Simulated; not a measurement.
## Geometry relaxation of Ti₂O₃ (part 2 of 2)

Continued. System: Ti₂O₃ (10 atoms in the cell). Method: DFT PBEsol, scalar-relativistic, plane waves, PAW, no spin polarisation; cutoff 420 eV, 9×9×9 k-mesh, Gaussian smearing of 0.1 eV. The structure was built on a prototype by a generator; it need not be a known phase.

Geometry of the input (Å; fractional positions):
```
2.5197  1.4548  4.6256
-2.5197  1.4548  4.6256
0.0000  -2.9095  4.6256
Ti 0.3454  0.3454  0.3454
Ti 0.1546  0.1546  0.1546
Ti 0.6546  0.6546  0.6546
Ti 0.8454  0.8454  0.8454
O  0.5618  0.9382  0.2500
O  0.2500  0.5618  0.9382
O  0.9382  0.2500  0.5618
O  0.4382  0.0618  0.7500
O  0.7500  0.4382  0.0618
O  0.0618  0.7500  0.4382
```

Output, continued
```
  k-point 0: bands = ["-44.3396", "-44.2624", "-44.2577", "-44.1980", "-21.0054", "-21.0054", "-20.9851", "-20.8758", "-20.8758", "-20.7636", "-20.6570", "-20.6570", "-20.6295", "-20.6295", "-20.3477", "-20.3158", "-7.4565", "-6.2998", "-6.2998", "-5.8044", "-5.8044", "-5.7289", "5.2702", "5.9330", "5.9330", "6.4590", "6.4590", "6.5106", "7.0064", "7.0064", "7.2798", "7.2798", "7.5958", "7.8726", "8.7270", "8.9472", "8.9472", "9.6314", "9.6314", "9.6586", "12.9168", "13.6866", "13.6866", "14.2362", "14.2362", "14.2588", "14.2588", "14.3427", "15.1170", "15.1170", "15.6458", "15.9779"]
  k-point 1: bands = ["-44.3371", "-44.2654", "-44.2552", "-44.2000", "-21.0152", "-21.0038", "-20.9654", "-20.8849", "-20.8679", "-20.7690", "-20.6543", "-20.6522", "-20.6443", "-20.6260", "-20.3487", "-20.3175", "-7.3983", "-6.2946", "-6.2904", "-5.8412", "-5.8250", "-5.7534", "5.3312", "5.9486", "5.9921", "6.2905", "6.4219", "6.5815", "7.0226", "7.1291", "7.2014", "7.2331", "7.6496", "8.0722", "8.6138", "8.9266", "8.9821", "9.4233", "9.5697", "9.6036", "12.9432", "13.5912", "13.7426", "14.1992", "14.2678", "14.2842", "14.3464", "14.4387", "15.0720", "15.0965", "15.6254", "15.9613"]
  k-point 2: bands = ["-44.3301", "-44.2721", "-44.2501", "-44.2055", "-21.0146", "-20.9998", "-20.9355", "-20.9070", "-20.8488", "-20.7841", "-20.6844", "-20.6504", "-20.6378", "-20.6178", "-20.3506", "-20.3228", "-7.2325", "-6.2786", "-6.2620", "-5.9408", "-5.8822", "-5.8305", "5.4830", "6.0035", "6.1301", "6.1703", "6.3068", "6.6161", "7.0609", "7.1245", "7.1307", "7.4782", "7.6680", "8.3567", "8.3765", "8.9434", "8.9466", "8.9834", "9.3767", "9.4896", "12.9973", "13.3984", "13.8718", "14.1516", "14.3441", "14.3549", "14.5394", "14.6485", "14.9703", "15.0659", "15.5684", "15.8978"]
  k-point 84: bands = ["-44.3093", "-44.3058", "-44.2226", "-44.2201", "-20.9933", "-20.9869", "-20.9266", "-20.9109", "-20.8455", "-20.8321", "-20.6465", "-20.6411", "-20.6167", "-20.6086", "-20.3777", "-20.3740", "-6.6737", "-6.5804", "-6.1508", "-6.1041", "-6.0078", "-5.9787", "6.0681", "6.0866", "6.3208", "6.3953", "6.5908", "6.7873", "6.8207", "6.9936", "7.0560", "7.1707", "7.4734", "7.6506", "8.6904", "8.7637", "8.8791", "8.9283", "8.9905", "9.1209", "13.9596", "14.0887", "14.1635", "14.1667", "14.3351", "14.4428", "14.6498", "14.7210", "14.7560", "14.7582", "15.1662", "15.1791"]
--- Relaxed structure (2 steps of the walk, 2 accepted, 1 SCFs on fresh bases) ---
  F+E_penalty+E_count = -13275.37034877 eV   max|allowed force component| = 4.832e-3 eV/Å   (the final SCF, on the basis selected at the relaxed cell)
  cell:  # Å, volume = 101.7295 Å³
    - [2.5197171603809627, 1.4547593825255138, 4.625438284394951]
    - [-2.5197171603809627, 1.4547593825255138, 4.625438284394951]
    - [3.078541708989122e-35, -2.9095187599574905, 4.625438285996933]
  atoms:
    - { symbol: Ti, position: [0.3454287441056914, 0.3454287441056914, 0.3454287441056915] }
    - { symbol: Ti, position: [0.1545712558943085, 0.1545712558943085, 0.15457125589430856] }
    - { symbol: Ti, position: [0.6545712558943084, 0.6545712558943084, 0.6545712558943086] }
    - { symbol: Ti, position: [0.8454287441056914, 0.8454287441056914, 0.8454287441056915] }
    - { symbol: O, position: [0.5618057213878674, 0.9381942786121327, 0.24999999999999983] }
    - { symbol: O, position: [0.2500000000000001, 0.5618057213878674, 0.9381942786121329] }
    - { symbol: O, position: [0.9381942786121324, 0.2499999999999999, 0.5618057213878673] }
    - { symbol: O, position: [0.43819427861213245, 0.061805721387867274, 0.7500000000000001] }
    - { symbol: O, position: [0.75, 0.43819427861213256, 0.06180572138786733] }
    - { symbol: O, position: [0.06180572138786733, 0.7499999999999999, 0.4381942786121326] }
```

Trajectory as extended XYZ (Å, eV, eV/Å), 3 frames, from step=1 to step=3
```
10
Lattice="2.5197 1.4548 4.6256 -2.5197 1.4548 4.6256 0.0000 -2.9095 4.6256" Properties=species:S:1:pos:R:3:forces:R:3 step=1 energy=-13275.37037 pressure_GPa=-0.02
Ti    0.0000    0.0000    4.7935    0.0000   0.0000  -0.0066
Ti    0.0000    0.0000    2.1449    0.0000   0.0000   0.0066
Ti    0.0000    0.0000    9.0832    0.0000   0.0000   0.0066
Ti    0.0000    0.0000   11.7319    0.0000   0.0000  -0.0066
O    -0.9483    1.4548    8.0948   -0.0042   0.0000   0.0000
O    -0.7857   -1.5487    8.0948    0.0021  -0.0037   0.0000
O     1.7340    0.0939    8.0948    0.0021   0.0037   0.0000
O     0.9483   -1.4548    5.7820    0.0042   0.0000   0.0000
O     0.7857    1.5487    5.7820   -0.0021   0.0037   0.0000
O    -1.7340   -0.0939    5.7820   -0.0021  -0.0037   0.0000
10
Lattice="2.5197 1.4548 4.6254 -2.5197 1.4548 4.6254 0.0000 -2.9095 4.6254" Properties=species:S:1:pos:R:3:forces:R:3 step=2 energy=-13275.37038 pressure_GPa=-0.01
Ti    0.0000    0.0000    4.7933    0.0000   0.0000  -0.0049
Ti    0.0000    0.0000    2.1449    0.0000   0.0000   0.0049
Ti    0.0000    0.0000    9.0830    0.0000   0.0000   0.0049
Ti    0.0000    0.0000   11.7314    0.0000   0.0000  -0.0049
O    -0.9484    1.4548    8.0945   -0.0030   0.0000   0.0000
O    -0.7857   -1.5487    8.0945    0.0015  -0.0026   0.0000
O     1.7341    0.0940    8.0945    0.0015   0.0026   0.0000
O     0.9484   -1.4548    5.7818    0.0030   0.0000   0.0000
O     0.7857    1.5487    5.7818   -0.0015   0.0026   0.0000
O    -1.7341   -0.0940    5.7818   -0.0015  -0.0026   0.0000
10
Lattice="2.5197 1.4548 4.6254 -2.5197 1.4548 4.6254 0.0000 -2.9095 4.6254" Properties=species:S:1:pos:R:3:forces:R:3 step=3 energy=-13275.37035 pressure_GPa=-0.01
Ti    0.0000    0.0000    4.7933    0.0000   0.0000  -0.0048
Ti    0.0000    0.0000    2.1449    0.0000   0.0000   0.0048
Ti    0.0000    0.0000    9.0830    0.0000   0.0000   0.0048
Ti    0.0000    0.0000   11.7314    0.0000   0.0000  -0.0048
O    -0.9484    1.4548    8.0945   -0.0030   0.0000   0.0000
O    -0.7857   -1.5487    8.0945    0.0015  -0.0026   0.0000
O     1.7341    0.0940    8.0945    0.0015   0.0026   0.0000
O     0.9484   -1.4548    5.7818    0.0030   0.0000   0.0000
O     0.7857    1.5487    5.7818   -0.0015   0.0026   0.0000
O    -1.7341   -0.0940    5.7818   -0.0015  -0.0026   0.0000
```

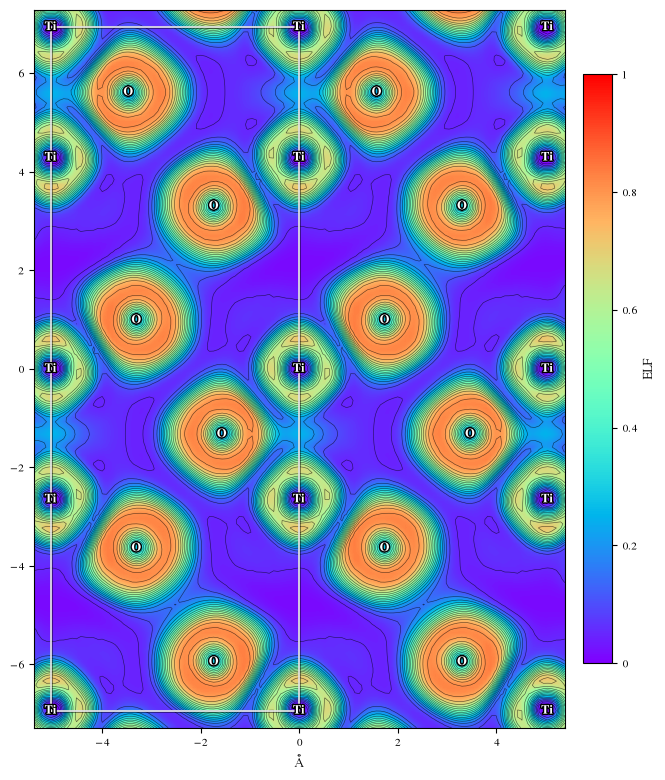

**Figure 1.** ELF on the (010) plane of the conventional cell. Atoms in the plane: Ti and O. Ti–O (2.00 Å): the ELF is about 0.15 at the midpoint (no shared pair; the contact is polar). Ti–Ti (2.65 Å): the ELF is about 0.25 at the midpoint (no shared electron pair). Ti–O (2.05 Å): the ELF is about 0.15 at the midpoint; no shared pair; the contact is polar. The strong features right at Ti lie inside the PAW spheres (semicore, d or f shells) and say nothing about bonding. The plotted fields are those of the smooth pseudo-waves, so they aren't physical inside the PAW spheres.

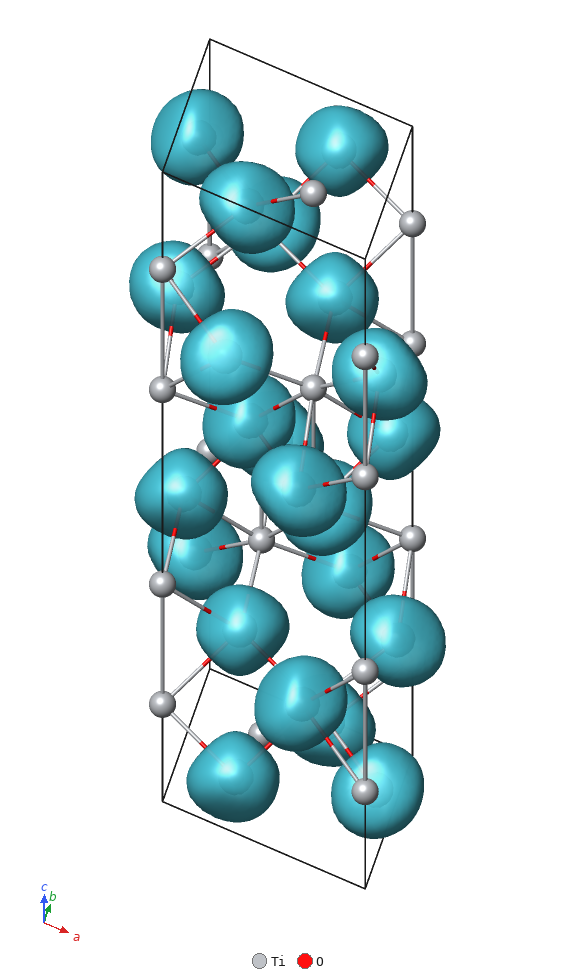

**Figure 2.** Isosurface of the electron localisation function at 0.65 (cyan), seen at an oblique angle. Only the valence region is drawn (cores and ρ < 0.01 e/Å³ removed). Sticks mark near contacts. The outline is the cell set on symmetry axes. Profiles from the grid: Ti–O (2.00 Å): the ELF is about 0.15 at the midpoint; no shared pair; the contact is polar. Ti–Ti (2.65 Å): the ELF is about 0.25 at the midpoint; no shared electron pair.

Results in brief

- outcome: converged
- space group (tolerance 0.01 Å): R-3c (167)
- electrons treated: 84
- free energy: −13275.3703 eV
- Fermi energy: 13.767 eV
- gap on the k-point mesh: none (metallic)
- pressure: −0.01 GPa
- final volume: 101.73 Å³
- largest force (length of the vector) at the end: 0.005 eV/Å
- final cell: a = 5.464 Å, b = 5.464 Å, c = 5.464 Å, α = 54.92°, β = 54.92°, γ = 54.92°
- wall time: 27 s (CPU time 98 s)
- peak memory: 0.73 GiB

Hardware used: 4 threads of Intel Xeon at 2.7 GHz. The host was shared, and the program was a development build.
